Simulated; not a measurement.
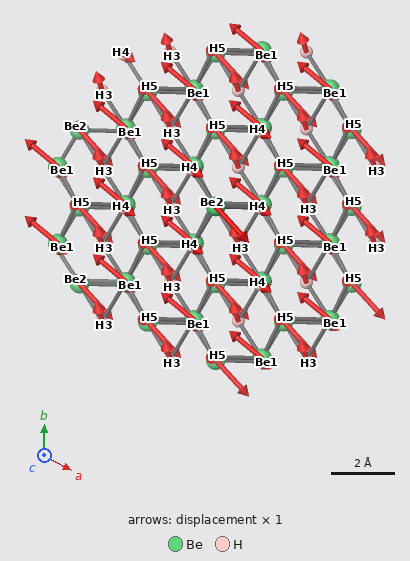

This is a relaxation of crystalline Be₂H₃ (built on the A-type sesquioxide_164 type) (coarse preliminary run). The starting structure is drawn; red arrows show the displacements (the part carried along by the change of the cell is left out), at their true length.

The picture is a ball-and-stick view of the atoms within 5.8 Å of the atom that moves most (axes of the cell of the calculation), seen along the c axis.

Level of theory: DFT PBE, scalar-relativistic, plane waves, PAW.

Input file:
```yaml
crystal:
  lattice:
    - [2.4925101202, 0.0260792162, -0.0061535438]
    - [-1.2236697963, 2.1261142074, -0.0217722928]
    - [-0.0141367823, -0.065918101, 5.6736417282]
  atoms:
    - { symbol: Be, position: [0.3554884671, 0.6903003672, 0.1893047544] }
    - { symbol: Be, position: [0.6747931819, 0.3265539356, 0.815863331] }
    - { symbol: H, position: [0.0072655764, 0.0008130043, 1.0004524549] }
    - { symbol: H, position: [0.3241995961, 0.6329441901, 0.6731080392] }
    - { symbol: H, position: [0.6382531785, 0.3493885028, 0.3212714205] }
basis:
  ecutwfc: 420
kpoints:
  mp_grid: { grid: [12, 12, 4] }
hamiltonian:
  xc: pbe
scf:
  occupations: { method: gaussian, width: 0.1 }
output:
  forces: true
  stress: true
  eigenvalues: true
relax:
  adjacent_minimum: "off"
  f_tol: 0.015
  max_steps: 120
  cell: { stress_tol: 0.15 }
```

Run as
```bash
dft run input.yaml --threads 1 --pin off --max-ram 2560MiB --backend cpu --events-out ev --progress --plain --runs-dir out
```

> What did the optimiser do to the structure, and how much energy did it gain?

Over 30 accepted moves (33 points after the start) the energy falls by 1.439 eV per cell of the calculation. Largest force component: 0.31 eV/Å at the start, 0.0067 eV/Å at the end. Pressure: −0.90 GPa at the start and −0.01 GPa at the end. The line search rejected the trial step at point 5 of the run, counted from 0. At 2 points the geometry stayed and the basis and grid were re-selected for the new cell (energy shift of 0.150 eV per cell of the calculation at most each time). The largest move relative to the cell is that of Be2, 1.60 Å roughly along [2 −1 0]. Largest moves by element: Be 1.60 Å, H 0.78 Å. The volume changes by +51.0 %, with a 2.493 → 3.882 Å (+55.7 %), b 2.453 → 3.179 Å (+29.6 %), c 5.674 → 6.410 Å (+13.0 %), α 91.0° → 90.3°, β 90.3° → 91.6°, γ 119.3° → 144.7°. Some distances before and after: Be1–H5 1.533 → 3.490 Å, Be2–H4 1.626 → 3.481 Å, Be2–H3 1.758 → 1.401 Å, Be1–H5 (another image) 1.740 → 1.449 Å. Near contacts open: Be1–H5 (1.53 → 3.49 Å). The space group, which depends on the tolerance, stays P1 (No. 1).

The PBE cell relaxation behind this (5 atoms in its input) took 2.7 min of wall time on one thread of Intel Xeon 6975P-C (Granite Rapids), with a peak memory of 0.53 GiB. The host was shared with other jobs. The program was a development build.
